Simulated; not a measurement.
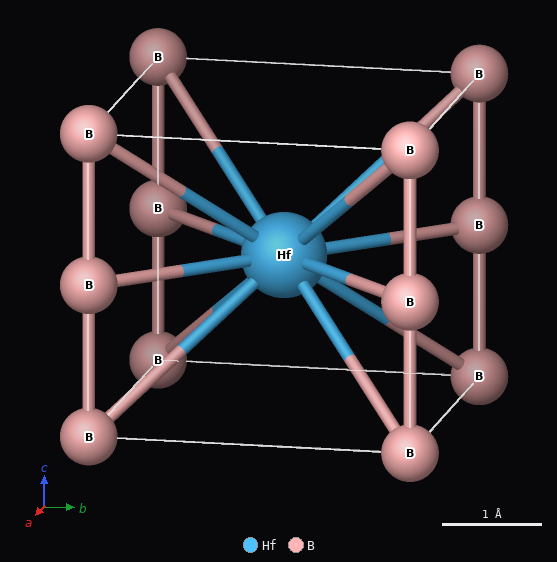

Drawn in the ball-and-stick manner and seen slightly off an axis. The lines enclose the conventional unit cell; boundary atoms appear with their images. Cell: a = 3.35 Å, b = 3.35 Å, c = 3.18 Å, α = 90.00°, β = 90.00°, γ = 90.00°.

Provenance: a random cell made by a generator, so it need not be a real form of the compound. Earlier steps of the study, as a rule a relaxation of our own, may have changed the cell and positions, so they can lie some per cent off the listed ones. It was run through an electronic-structure code as a DFT input.

Q: In words:

A: The structure is one of HfB2. The symmetry is that of P4/mmm (No. 123), on a primitive tetragonal lattice. Atoms per cell: 3 (1 Hf, 2 B). Counting contacts within bonding distance, the coordination numbers are Hf 14 and B 6 to 10 (mean 8.0). Some metal-metal contacts may not be counted.

Theory: DFT PBE, scalar-relativistic, plane waves, PAW. Numerical settings: an energy cutoff of 420 eV, a 14×14×14 grid in reciprocal space, Gaussian smearing of 0.1 eV, no spin polarisation.

Q: What is the band gap, if any?

A: No gap: in this calculation bands cross the Fermi level.

Q: Estimate the Bader charges.

A: Hf +1.47 e; B -1.07 to -0.40 e.

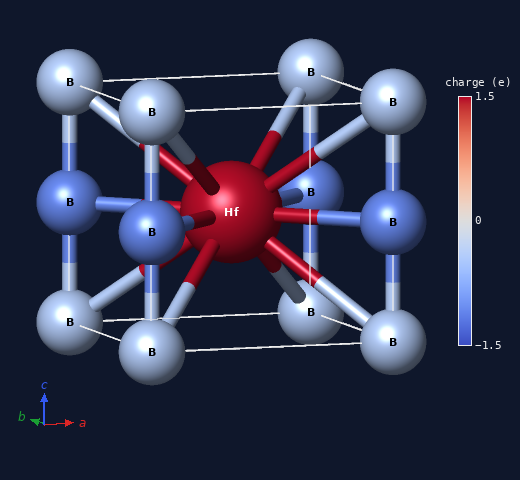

The atoms coloured by those charges. The run's cell of 3 atoms is drawn.

Q: Do the forces and the stress vanish for this geometry?

A: Yes. All forces vanish to within 0.01 eV/Å. The pressure is 0.0 GPa, close to zero.

A run of the PBE single point behind this (3 atoms in its input) took 81 s on one thread of Arm Neoverse N1, with a peak memory of 0.49 GiB. Command: `dft run input.yaml --threads 1 --pin off --max-ram 2560MiB --backend cpu --events-out ev --progress --plain --runs-dir out`. The host was shared with other jobs. The program was a development build.
